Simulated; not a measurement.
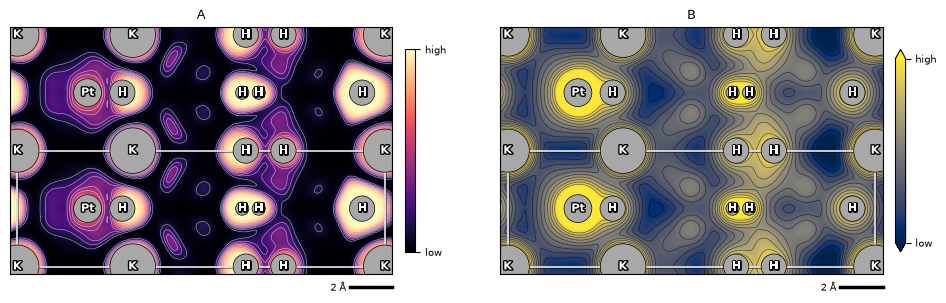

K2H6Pt: 2 fields on the (110) plane of the conventional cell, with unlabelled colour scales. Grey discs cover the atomic cores.

Space group Amm2; a cell that goes back to a database of computed crystals (as listed there, or changed since), not necessarily the ambient phase; started from the Ce2Ge6Pd-38 prototype, which need not be the ambient phase.

The calculation used DFT, r2SCAN+rVV10, plane waves, PAW.

> Match the panels to the quantities (electron localisation function and valence pseudo-density).

Panel A: electron localisation function. Panel B: valence pseudo-density. From the grid: H–H (0.77 Å): ρ is about 1.7 e/Å³ halfway; the ELF peaks at about 1 between the atoms. Pt–H (1.62 Å): ρ is about 2.1 e/Å³ halfway; the ELF climbs to about 1 towards the hydrogen.

Time and hardware: the r2SCAN+rVV10 relaxation behind this (9 atoms in its input) took 3.8 min on 4 threads of Arm Neoverse V2, with a peak memory of 0.86 GiB. The host was shared, and the program was a development build.
